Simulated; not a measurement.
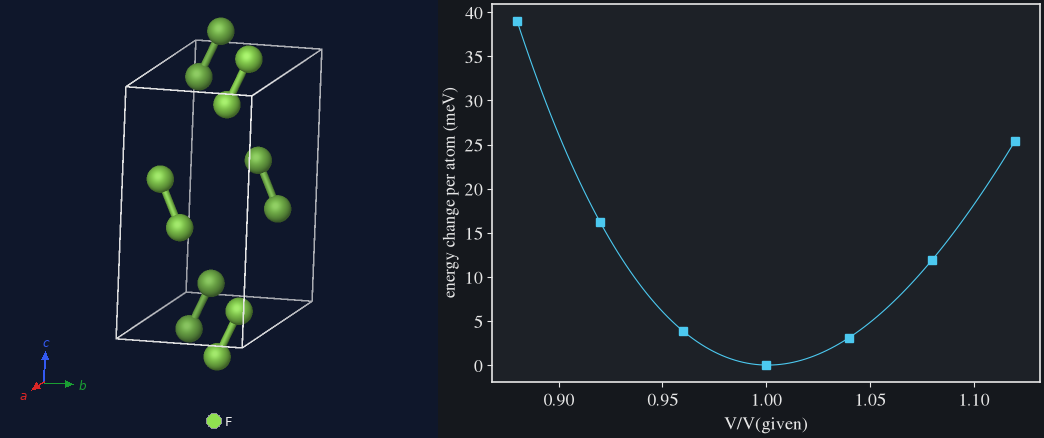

The picture above shows the energy change per atom against V/V(given) for F, space group C2/c (No. 15). The conventional cell is drawn beside the plot.

Structure:
```xyz
4
Lattice="2.9904 -1.7803 0.1723 2.9904 1.7803 0.1723 -1.2231 0.0000 6.6949" Properties=species:S:1:pos:R:3 pbc="T T T"
F     4.3933   -0.5982    0.8889
F     0.9760   -0.5982    2.8031
F     0.3644    0.5982    6.1505
F     3.7817    0.5982    4.2363
```

How it was computed, with an electronic-structure code: plane-wave DFT, scalar-relativistic PAW made under PBE with cores redone for the functional, no dispersion; the given relaxed cell is scaled uniformly, energy at zero smearing counts from the unscaled cell, pressure at the given Fermi-Dirac smearing is positive in compression. Level: PBEsol, no spin polarisation.

wave cutoff 420 eV; smearing width 0.05 eV; k mesh 9×9×4.

V(given) is 18.01 Å³/atom.

From this curve and the settings, what does the calculation give for the pressure at the same points?

The pressure falls from 6.39 GPa at V/V(given) 0.88 to −3.44 GPa at 1.12, and changes sign near 1.00.

```tsv
V/V(given)	pressure (GPa)
0.88	6.39
0.92	3.82
0.96	1.74
1.00	0.03
1.04	-1.37
1.08	-2.51
1.12	-3.44
```

Keep in mind: bonds stretch with the cell, so the curve is stiffer than the relaxed crystal.

Run times: 7 timed runs behind this (PBEsol equation of state; inputs of 4 atoms) took 2.4 to 3.7 s of wall time each (median 2.6 s), on 2 threads of Arm Neoverse V1. The hosts were shared with other jobs. The program was a development build.
